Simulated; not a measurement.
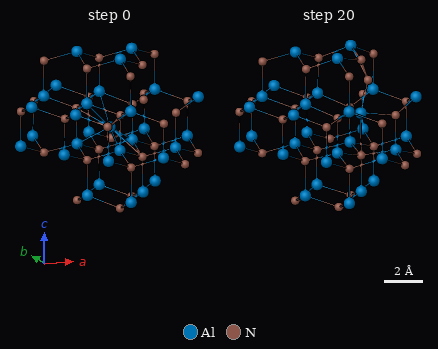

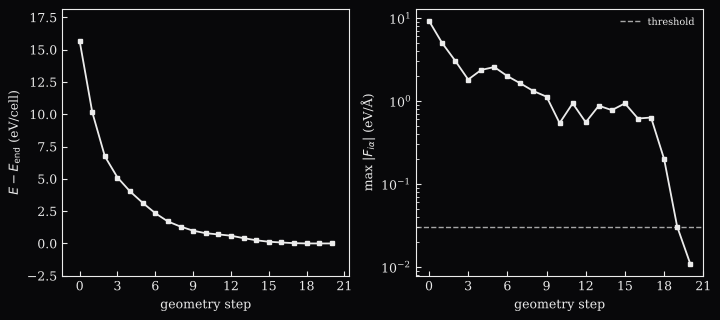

First and last geometry of a relaxation of a defect cell of composition Al48N49 (cell charge +1), with the history of the run. A ball-and-stick model of the atoms within 5.0 Å of the atom that moves most (axes of the cell of the calculation (origin shifted)), seen slightly off an axis.

These are results of an electronic-structure code, DFT, PBEsol, PAW, plane waves, not measurements. Set-up: plane-wave cutoff 420 eV; k-point mesh 1 × 1 × 1; mesh shifted by (0.25, 0.25, 0.25); collinear spin; atoms relaxed in a fixed cell; force threshold 0.03 eV/Å; at most 80 steps.

### Read the history and describe the run.

It converged. The atom that moves furthest is an Al atom (1.93 Å along [2 −1 1]). By element the largest moves are Al 1.93 Å, N 1.11 Å. The lattice vectors keep their values. Some distances before and after: Al–Al 2.040 → 4.021 Å, Al–N 3.719 → 1.899 Å, Al–N 2.066 → 3.577 Å, N–N 1.911 → 2.977 Å. New near contacts form: Al–N (2.40 → 1.80 Å), Al–N (3.06 → 2.35 Å), Al–N (3.72 → 1.90 Å), N–N (1.90 → 1.30 Å). Near contacts open: Al–Al (2.01 → 2.71 Å), Al–Al (2.02 → 2.67 Å), Al–Al (2.04 → 4.02 Å), Al–Al (2.38 → 3.16 Å). Bond angles that change, for instance: Al–N–Al 169.4° → 114.0°, Al–N–Al 167.9° → 115.9°, Al–N–Al 132.7° → 179.9°. After 20 geometry steps the energy has fallen by 15.662 eV per cell of the calculation. Largest force component: 9.2 eV/Å at the start, 0.011 eV/Å at the end. The program noted that the starting moments weren't kept. The run may lie on a higher electronic state than the lowest, so the end point isn't shown to be the ground-state structure.

Limits of the set-up: the cell is charged, on a uniform background, and energies carry no finite-size correction.

Cost: the PBEsol relaxation behind this (97 atoms in its input) took 22 s (wall time) on one NVIDIA GB200 GPU, with 8 threads of Arm Neoverse V2. Launch command: `dft run in.yaml --threads 8 --pin off --max-ram 118750MiB --runs-dir r --events-out ev --progress --plain --backend cuda --devices 0, --max-vram 170GiB`. The host was shared with other jobs. The program was a development build.
